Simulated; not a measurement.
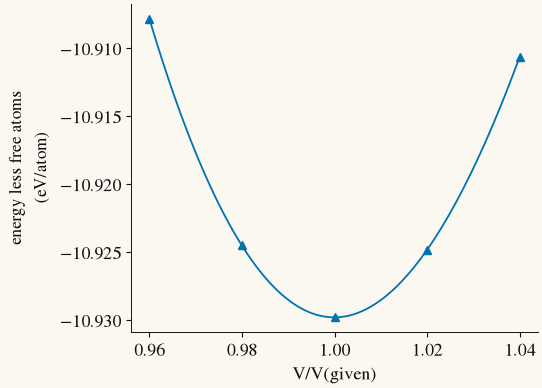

The plot gives the computed energy less free atoms against V/V(given).

Calculation: periodic Kohn-Sham DFT of a crystal at fixed atoms, scaled to the stated factor times the given cell; pressure positive in compression, energy less spherical unpolarised free atoms. Level: PBE.

Question: For which of these solids was it computed?
A. InF, F-43m (No. 216), 27.1 Å³/atom
B. Mo, Im-3m (No. 229), 15.8 Å³/atom
C. Mg, Fm-3m (No. 225), 23.1 Å³/atom

Answer: B, Mo: energy less free atoms from −10.9298 eV/atom to −10.9078 eV/atom, V0 15.78 Å³/atom, B0 260 GPa. The others give: Mg, energy less free atoms from −1.4902 eV/atom to −1.4802 eV/atom, V0 23.13 Å³/atom, B0 35.2 GPa; InF, energy less free atoms from −3.7093 eV/atom to −3.7018 eV/atom, V0 27.12 Å³/atom, B0 22.1 GPa.

Time and hardware: 15 timed runs behind this needed 1.9 to 35 s of wall time each (median 8.8 s), on one thread (processor not recorded). The program was a development build.
